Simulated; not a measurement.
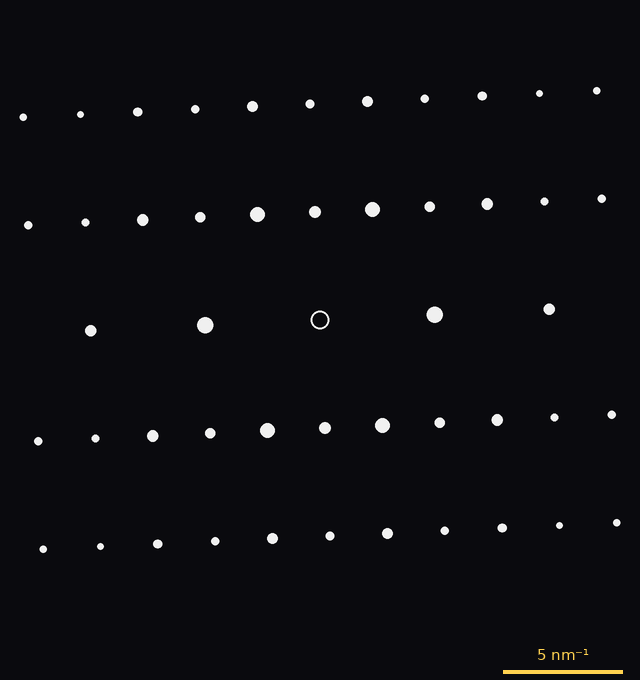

The pattern is a kinematic simulation for 200 kV electrons (no multiple scattering; isotropic B = 0.8 Å²).

Candidate phases (model or computed cells):
A. Cu, space group P6_3/mmc (No. 194), a = 2.531 Å, c = 4.128 Å (hexagonal axes)
B. C, space group P6_3/mmc (No. 194), a = 2.445 Å, c = 6.657 Å (hexagonal axes)
C. C, space group P6_3/mmc (No. 194), a = 2.466 Å, c = 7.946 Å (hexagonal axes)
D. Pt, space group P6_3/mmc (No. 194), a = 2.76 Å, c = 4.78 Å (hexagonal axes)

> Identify the phase and the zone axis.

Candidate A (Cu), along [100] or an equivalent direction. The spots form a rectangular net whose two shortest vectors correspond to d = 4.13 Å and 2.19 Å, 90.0° apart. They index as 0 0 1 (itself extinct) and 0 1 0; no zone of the other candidates with indices up to 3 has this net. Some points of the net are extinct or too weak to see.

Timing: 4 timed runs behind this (inputs of 2 to 4 atoms) needed 4.3 to 26 s of wall time each, on 2 to 4 threads (processor not recorded). The program was a development build.
